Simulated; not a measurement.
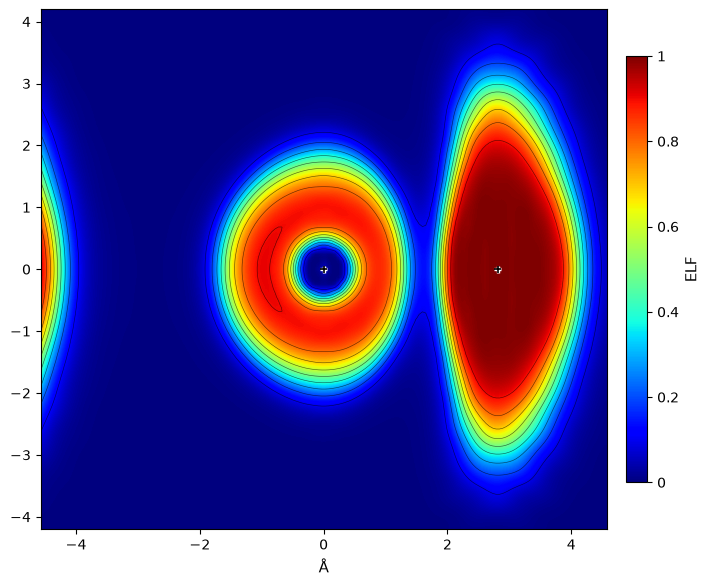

The ELF on a plane through atoms (crosses mark nuclei in the plane).

Computed with an electronic-structure code, DFT, LDA, plane waves, PAW.

Candidates:
A. CsH (slab), a = 4.87 Å, b = 4.87 Å, c = 24.60 Å, α = 90.00°, β = 90.00°, γ = 120.00°. Started from the honeycomb monolayer prototype, which need not be the ambient phase.
B. SiC (slab), a = 3.08 Å, b = 3.08 Å, c = 24.60 Å, α = 90.00°, β = 90.00°, γ = 120.00°. Started from the honeycomb monolayer prototype, which need not be the ambient phase.
C. GaAs (slab), a = 3.95 Å, b = 3.95 Å, c = 24.60 Å, α = 90.00°, β = 90.00°, γ = 120.00°. Started from the honeycomb monolayer prototype, which need not be the ambient phase.

Which candidate gave the map?

Answer. Candidate A: CsH on the (110) plane of the calculation cell, a cut from vacuum to vacuum, which holds Cs and H. Cs–H (2.81 Å): the ELF climbs to about 1 towards the hydrogen.

Timing: 3 timed runs behind this (inputs of 2 atoms) took 2.1 to 12 s of wall time each, on 2 threads of AMD EPYC 7R13 (Zen 3), plus one NVIDIA H100 GPU for 2 of the runs. The hosts were shared, and the program was a development build.
